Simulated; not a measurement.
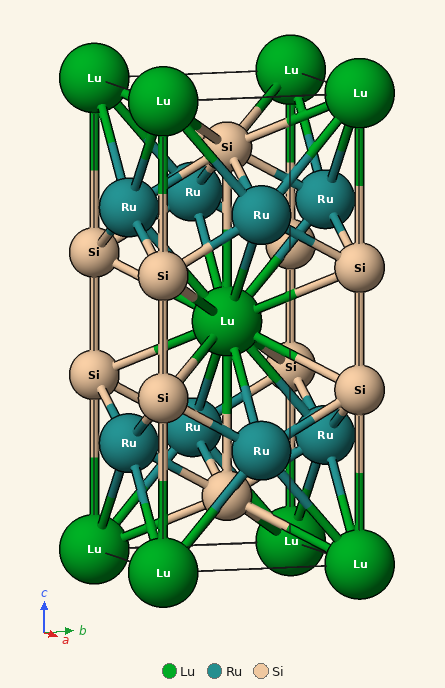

Ball-and-stick representation of a periodic structure, projected slightly off an axis. The conventional unit cell is drawn as a box. Cell: a = 4.16 Å, b = 4.16 Å, c = 9.48 Å, α = 90.00°, β = 90.00°, γ = 90.00°.

The structure comes from a structure type known for this compound. Earlier steps of the study may have refined or changed the cell and positions. It went into a calculation with the program.

Caption:

Answer. The stoichiometry is LuSi2Ru2. The atoms follow space group I4/mmm (No. 139); the Bravais lattice is body-centred tetragonal. Among the common structure types it is ThCr₂Si₂ type. It has 10 atoms to the cell (2 Lu, 4 Si, 4 Ru). Around each Lu lie ten Si and eight Ru (about 3.2 to 3.5 Å to Si, 3.2 Å to Ru). Si is surrounded by five Lu, four Ru and one Si (about 3.2 to 3.5 Å to Lu, 2.4 Å to Ru, 2.5 Å to Si). Some metal-metal contacts may not be counted. The bonds build a three-dimensional framework.

The numbers come from an electronic-structure code, DFT PBE, scalar-relativistic, plane waves, PAW, using a cutoff energy of 420 eV, k-points about 0.21 Å⁻¹ apart, Gaussian smearing of 0.05 eV, no spin polarisation.

Metal or not?

Answer. No gap: in this calculation bands cross the Fermi level.

What does a Bader analysis give?

Answer. Lu +1.69 e; Si +0.21 e; Ru -1.05 e.

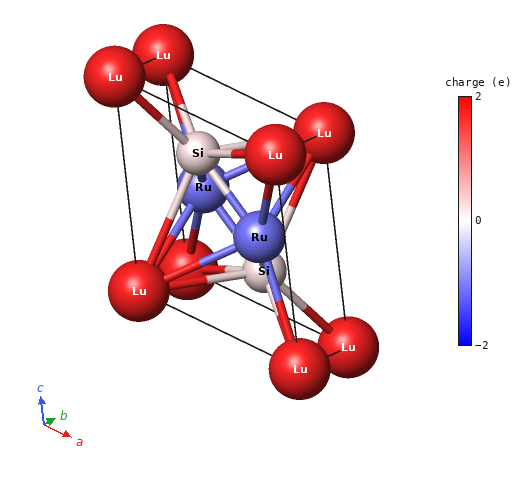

The atoms coloured by those charges. The run's cell of 5 atoms is drawn in a reduced setting, so axes and origin can differ from the first picture.

Is the structure relaxed at this level of theory?

Answer. Yes. All forces vanish to within 0.01 eV/Å. The pressure is 0.0 GPa, close to zero.

Timing: a run of the PBE single point behind this (5 atoms in its input) took 38 s on 4 threads of Arm Neoverse V2, with a peak memory of 0.97 GiB. The command was `dft run input.yaml --threads 4 --pin off --max-ram 8192MiB --backend cpu --events-out ev --progress --plain --runs-dir out`. The host was shared, and the program was a development build.
